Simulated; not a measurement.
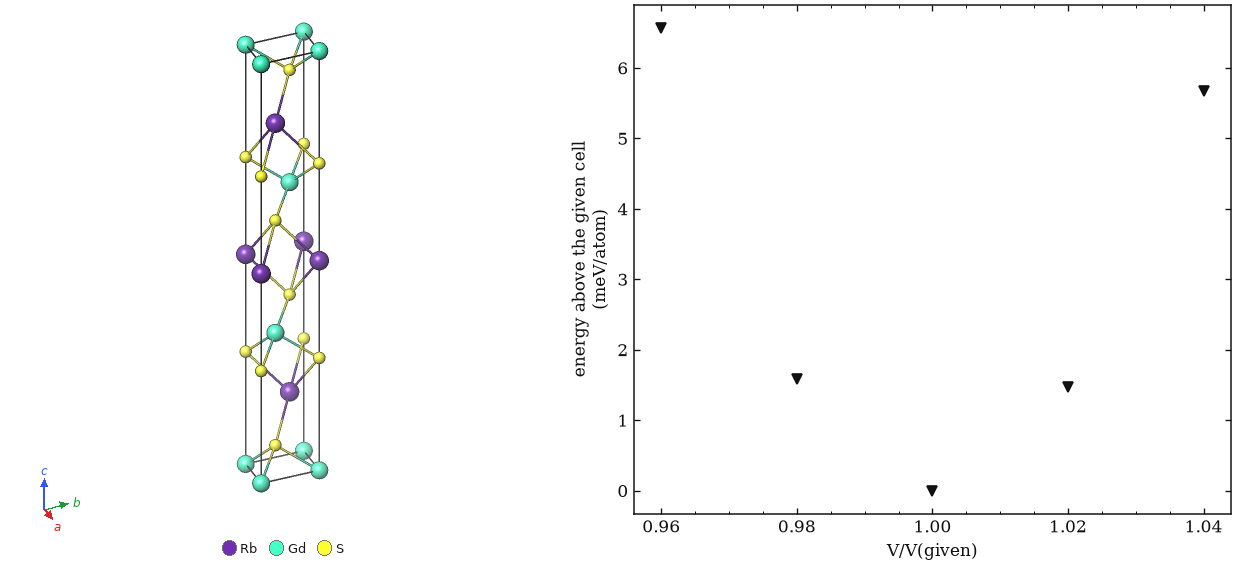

Plotted: energy above the given cell against V/V(given) for RbGdS₂, space group R-3m (No. 166) (cell built by us, not taken from a database). The conventional cell is drawn beside the plot.

Structure:
```xyz
4
Lattice="2.0408 1.1783 7.6067 -2.0408 1.1783 7.6067 0.0000 -2.3565 7.6067" Properties=species:S:1:pos:R:3 pbc="T T T"
Rb    0.0000    0.0000   11.4101
Gd    0.0000    0.0000    0.0000
S     0.0000    0.0000    6.1151
S     0.0000    0.0000   16.7051
```

How it was computed, with an electronic-structure code: plane-wave density functional theory, PAW datasets, Gaussian smearing 0.05 eV: equation of state, the given zero-pressure cell scaled in volume with shape and atoms relaxed (as far as symmetry leaves them free). Level: PBE with D3(BJ)-ATM, collinear spin. Hubbard U_eff: Gd 6 eV. The state reached is ferromagnetic.

- exact exchange fraction: 0
- fraction rule: fixed
- exchange screening: 0 1/Å
- wave cutoff: 420 eV
- k mesh: 6×6×6

V(given) is 27.44 Å³/atom.

From this curve and the settings, what does the calculation give for the pressure at the same points?

The pressure falls from 2.00 GPa at V/V(given) 0.96 to −1.61 GPa at 1.04, and changes sign near 1.00.

| V/V(given) | pressure (GPa) |
| --- | --- |
| 0.96 | 2.00 |
| 0.98 | 0.94 |
| 1.00 | 0.00 |
| 1.02 | −0.85 |
| 1.04 | −1.61 |

Keep in mind: no spin-orbit coupling, which matters for these elements; state of the open shells carried from another run.

Run times: 5 of the runs behind this (inputs of 4 atoms) took 13 to 15 s of wall time each (median 14 s), on 4 threads of AMD EPYC 7B13 (Zen 3). Launch command: `dft run input.yaml --threads 4 --pin off --max-ram 6144MiB --backend cpu --events-out ev --progress --plain --runs-dir out`. The hosts were shared, and the program was a development build.
